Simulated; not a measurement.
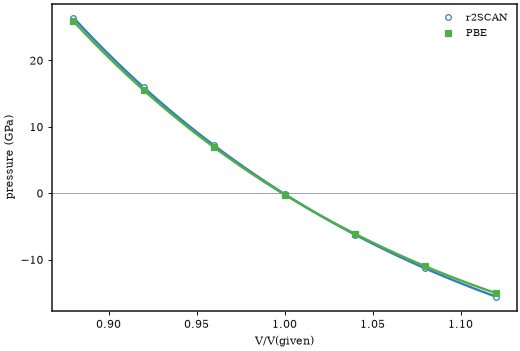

The plot gives the computed pressure against V/V(given), with one curve for each functional, for Nb (space group Fm-3m).

Computed with an electronic-structure code: plane-wave DFT, scalar-relativistic PAW made under PBE with cores redone for the functional, no dispersion; the given relaxed cell is scaled uniformly, energy at zero smearing counts from the unscaled cell, pressure at the given Fermi-Dirac smearing is positive in compression. All runs: no spin polarisation.

- smearing width: 0.1 eV
- k mesh: 14×14×14

Settings that differ: r2SCAN: wave cutoff 500 eV; PBE: wave cutoff 420 eV; V(given) differs: r2SCAN 18.72 Å³/atom, PBE 18.80 Å³/atom.

### Order the curves by fitted bulk modulus, smallest first.

PBE 163, r2SCAN 167 GPa.

### For r2SCAN: what does the pressure do across the range?

It falls from 26.44 GPa at V/V(given) 0.88 to −15.58 GPa at 1.12, and changes sign near 1.00.

The computed values:

r2SCAN:
```tsv
V/V(given)	pressure (GPa)
0.88	26.44
0.92	15.92
0.96	7.18
1.00	-0.13
1.04	-6.24
1.08	-11.34
1.12	-15.58
```

PBE:
```tsv
V/V(given)	pressure (GPa)
0.88	25.91
0.92	15.50
0.96	6.90
1.00	-0.22
1.04	-6.12
1.08	-11.02
1.12	-15.05
```

Wall-clock times: PBE equation of state (7 runs), 1.6 to 3.5 s each; r2SCAN equation of state (7 runs), 3.8 to 7.6 s each. They ran on one thread of Intel Xeon Platinum 8259CL (Skylake/Cascade Lake). The times give a sense of scale, and aren't a controlled comparison. The hosts were shared, so the times are rough. The program was a development build.
